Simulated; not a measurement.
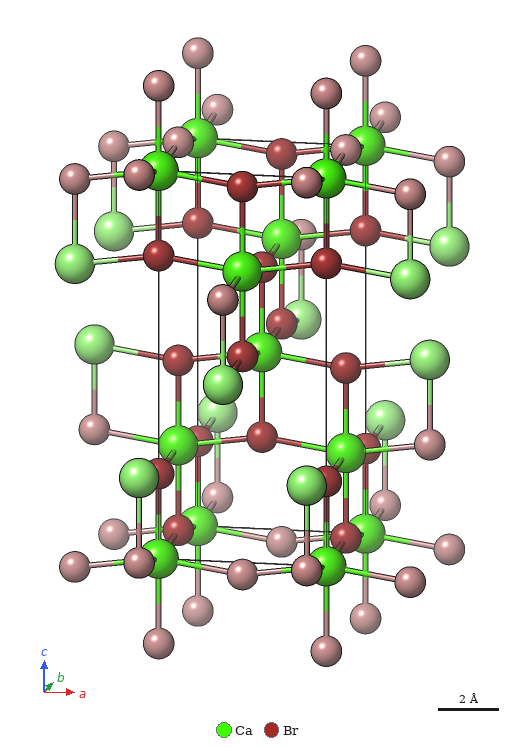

Ball-and-stick drawing of the structure, looking slightly off an axis. The conventional unit cell is outlined; an atom on or near a face, edge or corner is repeated at each equivalent position. Bonds that leave the box are completed with the atoms at their other ends, in fainter colours.

CaBr2, anatase, space group I4_1/amd (No. 141), a = 5.789 Å, b = 5.789 Å, c = 13.296 Å, α = 90.00°, β = 90.00°, γ = 90.00°. The structure comes from a structure type filled with these elements by a generator (whether the compound takes this form wasn't checked). Earlier steps of the study may have refined or changed the cell and positions. A calculation with the program used it as input.

This one geometry was computed with an electronic-structure code (DFT, plane waves, PAW) at three levels of theory: PBE, r2SCAN and LDA.

Which level gives the highest pressure at this volume, and what does that say about its equilibrium volume?

Highest: PBE (0.0 GPa), which points to the largest equilibrium volume. Lowest, with the smallest volume: LDA (-2.6 GPa). Levels within 0.5 GPa of each other can't be told apart.

How does the band gap change with the level of theory?

LDA: a gap of 4.30 eV, indirect; PBE: a gap of 4.68 eV, indirect; r2SCAN: a gap of 5.29 eV, indirect.

Collect the results in a table.

| level | cutoff (eV) | k-mesh of the run's cell | gap (eV) | pressure (GPa) |
| --- | --- | --- | --- | --- |
| PBE | 420 | 6×6×6 | 4.68 | 0.0 |
| r2SCAN | 500 | 6×6×6 | 5.29 | -0.6 |
| LDA | 420 | 6×6×6 | 4.30 | -2.6 |

Gaps are taken on the k-mesh, the band path or extra points of each run.

Wall-clock times with 6 atoms in the input: LDA single point, 94 s; PBE single point, 95 s; r2SCAN single point, 2.7 min. They ran on one thread of Arm Neoverse V2. Launch command: `dft run input.yaml --threads 1 --pin off --max-ram 2560MiB --backend cpu --events-out ev --progress --plain --runs-dir out`. The times give a sense of scale, and aren't a controlled comparison. The hosts were shared, so the times are rough. The program was a development build.
